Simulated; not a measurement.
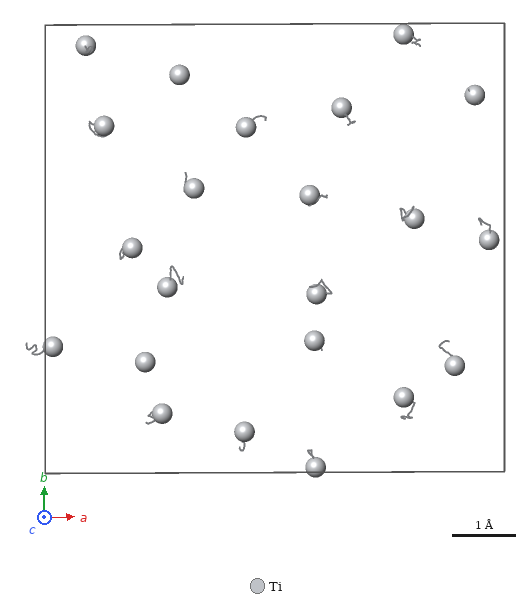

A Born-Oppenheimer molecular dynamics run of an amorphous cell of composition Ti (22 atoms in the cell), 231 fs long. It starts from the last geometry of an earlier run, with fresh velocities. Lines trace each atom's path, in the colour of its element; spheres stand at the starting positions. Seen along the c axis in the simulation cell.

These are results of DFT PBE, scalar-relativistic, plane waves, PAW, not measurements. Run with plane-wave cutoff 420 eV; k-point mesh 1 × 1 × 1; Fermi-Dirac smearing 0.05 eV; volume 1.04 times that of the reference cell; set temperature 300 K; time step 3 fs.

Describe the motion.

Answer. Root-mean-square distances from the starting positions over the second half, with the common drift of all atoms taken out: Ti 0.31 Å. That is small against the typical shortest distance between atoms in the first frame, about 2.6 Å: the atoms vibrate about their sites and the arrangement holds. Over the second half the temperature averages 317 K (spread ±54 K). The potential energy in the second half lies on average 62.9 meV per atom below the first frame. The mean pressure there is −1.2 GPa.

Limits of the set-up: the k-point mesh may be coarse for a cell with partly filled bands; the periodic images lie only 7.3 Å apart, so the values are limited by the cell's size.

Cost: the PBE dynamics run behind this (22 atoms in its input) took 5.2 min of wall time on 2 threads of Arm Neoverse V1, with a peak memory of 0.63 GiB. The command was `dft run input.yaml --threads 2 --pin off --max-ram 5120MiB --backend cpu --events-out ev --progress --plain --runs-dir out`. The host was shared, so the time is rough. The program was a development build.
